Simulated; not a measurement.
```
Th O S
1.0
     3.97770    0.00000    0.00000
     0.00000    3.97770    0.00000
     0.00000    0.00000    6.78811
Th O S
2 2 2
Direct
  0.50000 0.00000 0.19983
  0.00000 0.50000 0.80017
  0.00000 0.00000 0.00000
  0.50000 0.50000 0.00000
  0.50000 0.00000 0.63809
  0.00000 0.50000 0.36191
```

Space group P4/nmm; a generated structure, not necessarily the stable one; built by placing these elements on a known structure type.

The calculation used DFT PBE, scalar-relativistic, plane waves, PAW.

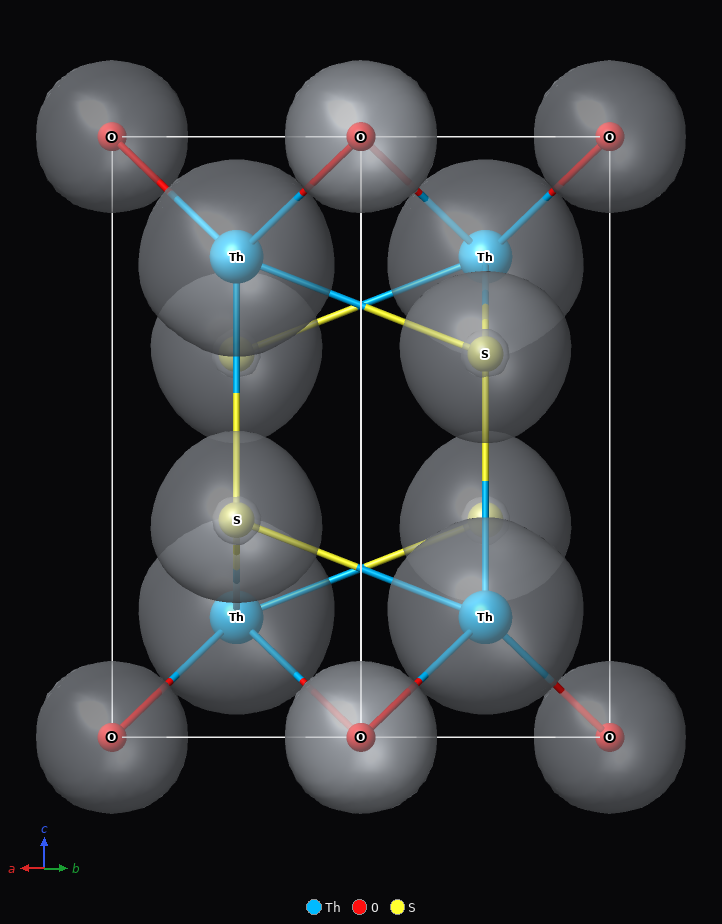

ThSO. Isosurface of the valence electron density at 0.6 e/Å³ (grey), seen along [110]. Sticks mark near contacts.

Core electrons are frozen (PAW), and the valence fields are smoothed inside the atomic spheres.

Question: What does this surface tell about the bonding?

Answer: At this value the density breaks into separate islands; it holds about 60 % of the electrons treated as valence (semicore included). It bridges none of the near contacts. It is pinched off along the shortest Th–O (2.41 Å), Th–S (2.97 Å) and Th–S (3.02 Å) contacts. On the grid the lowest density along these lines, outside the cores, is 0.48 e/Å³ (Th–O, 2.41 Å), 0.28 e/Å³ (Th–S, 2.97 Å) and 0.25 e/Å³ (Th–S, 3.02 Å).

Question: Metal or insulator at this level of theory?

Answer: It is gapped, with a Kohn–Sham gap of 1.1 eV on the k-point mesh, an upper bound to the gap of this method.

Timing: the PBE cell relaxation behind this (6 atoms in its input) took 14 s (wall time) on 4 threads of Arm Neoverse V1, with a peak memory of 0.51 GiB. Command: `dft run input.yaml --threads 4 --pin off --max-ram 10240MiB --backend cpu --events-out ev --progress --plain --runs-dir out`. The host was shared with other jobs. The program was a development build.
